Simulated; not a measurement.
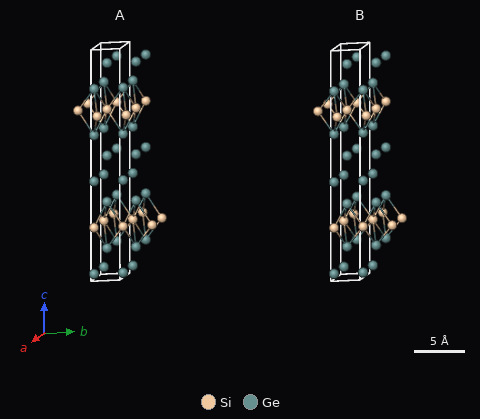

Two geometries of crystalline SiGe₄ (a generated structure, set up in P6_3/mmc), drawn at one scale. One is the start of a relaxation, the other its converged end. A ball-and-stick model of the cell of the calculation, repeated 2 × 2 × 1 with one cell outlined, seen slightly off an axis.

The calculation used DFT PBE, scalar-relativistic, plane waves, PAW. (plane-wave cutoff 420 eV; k-point mesh 12 × 12 × 2; occupations gaussian; smearing width 0.1 eV; no spin polarisation; cell and atoms relaxed; force threshold 0.01 eV/Å; at most 80 steps)

Question: Which geometry has the lower energy?

Answer: Structure B is the relaxed one. The largest moves relative to the cell, 0.17 Å, are those of Ge atoms. Si stays in place. The drawn cell changes as follows: a = b 2.973 → 2.981 Å (+0.3 %), c 24.126 → 24.035 Å (−0.4 %); the volume changes by +0.1 %. Near-neighbour distances that change, for instance: Ge–Si 2.961 → 2.819 Å. The space group stays P6_3/mmc (No. 194). Over 6 accepted moves (8 points after the start) the energy falls by 17.5 meV per atom. The largest force component goes from 0.41 to 0.00055 eV/Å. The pressure goes from 0.12 to 0.00 GPa. The line search rejected the trial step at point 5 of the run, counted from 0. At 1 point the geometry stayed and the basis and grid were re-selected for the new cell (energy shift of less than 0.05 meV per atom at most each time).

The PBE cell relaxation behind this (10 atoms in its input) took 4.3 min on one thread of Intel Xeon at 2.7 GHz, with a peak memory of 0.69 GiB. The command was `dft run input.yaml --threads 1 --pin off --max-ram 2560MiB --backend cpu --events-out ev --progress --plain --runs-dir out`. The host was shared, and the program was a development build.
